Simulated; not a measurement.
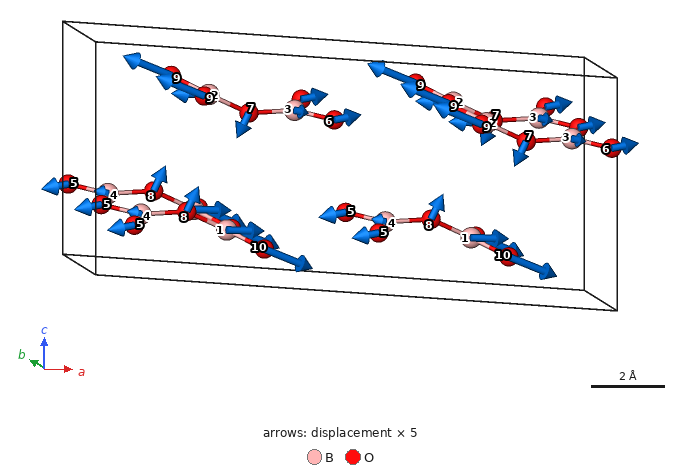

A relaxation of solid B$_{2}$O$_{3}$ (built on the Ga2O3-12 type type). The starting structure is drawn; blue arrows show the displacements (the part carried along by the change of the cell is left out), magnified 5 times.

The picture is a ball-and-stick view of the conventional cell (2 times the calculation's cell), seen slightly off an axis. Lengths and directions refer to the drawn axes.

Theory: DFT, r2SCAN+rVV10, plane waves, PAW. (plane-wave cutoff 500 eV; k-point mesh 10 × 10 × 4; occupations fermi dirac; smearing width 0.03 eV; no spin polarisation; cell and atoms relaxed; force threshold 0.01 eV/Å; at most 120 steps)

Question: Which element moves most?

Answer: Oxygen: up to 0.32 Å, against 0.23 Å for boron.

Question: What did the optimiser do to the structure, and how much energy did it gain?

Answer: The largest moves relative to the cell, 0.32 Å, are those of O9 and O10. O10 goes along [1 0 −1]. Largest moves by element: O 0.32 Å, B 0.23 Å. The drawn cell changes as follows: a 15.707 → 13.606 Å (−13.4 %), b 2.398 → 2.394 Å (−0.1 %), c 6.620 → 6.135 Å (−7.3 %), β 99.4° → 92.0°; the volume changes by −18.8 %. Near-neighbour distances that change, for instance: B3–O6 1.383 → 1.379 Å. Bond angles that change, for instance: B1–O8–B4 154.1° → 143.5°. The space group stays C2/m (No. 12). Over 14 accepted moves (16 points after the start) the energy falls by 13.0 meV per atom. Largest force component: 0.21 eV/Å at the start, 0.0064 eV/Å at the end. The pressure goes from −1.93 to −0.01 GPa. The SCF was repeated twice at an unchanged geometry on a basis and grid sized afresh for the cell, which shifted the energy by 1.3 meV per atom at most.

Timing: the r2SCAN+rVV10 relaxation behind this (10 atoms in its input) took 5.3 min of wall time on 4 threads of Arm Neoverse V1, with a peak memory of 1.1 GiB. Command: `dft run input.yaml --threads 4 --pin off --max-ram 4608MiB --backend cpu --events-out ev --progress --plain --runs-dir out`. The host was shared with other jobs. The program was a development build.
